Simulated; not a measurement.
System: CsCl-type PbO, space group Pm-3m, 2 atoms in the cell; at the first point, cubic a = 3.215 Å, relaxed at zero pressure beforehand. The cell is squeezed uniformly and kept in this structure, whether or not it stays the stable one. Level of theory: PBE, all-electron LAPW, no spin polarisation, no spin-orbit coupling, 13×13×13 k mesh, Fermi-Dirac smearing of 0.05 eV.

How will the gap change from 0 GPa to 726 GPa?

Answer. The gap first widens from 0.54 eV to 0.64 eV at 13 GPa, then narrows and closes on the mesh between 35 GPa and 158 GPa.

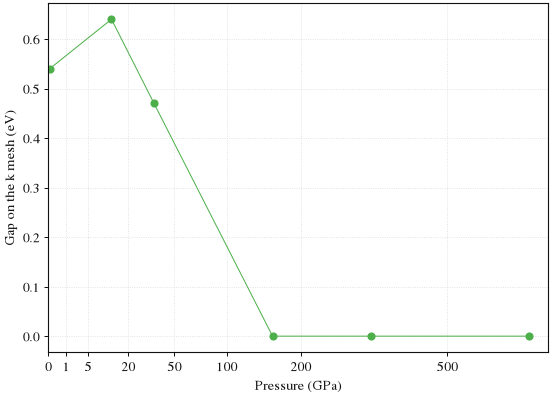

Smallest gap on the k mesh (the pressure axis goes as the square root).

```csv
pressure,gap (eV),V/V0
0 GPa,0.54,1.00
13 GPa,0.64,0.90
35 GPa,0.47,0.80
158 GPa,none,0.60
328 GPa,none,0.50
726 GPa,none,0.40
```

The usual form of PbO is litharge (tetragonal). Spin-orbit coupling is left out, which matters for Pb. A mesh with an odd division misses points of the zone boundary, where band edges can lie.

Time and hardware: 6 timed runs behind this (inputs of 2 atoms) took 17 to 28 s of wall time each (median 23 s), on one thread of Arm Neoverse V1. The hosts were shared with other jobs. The program was a development build.
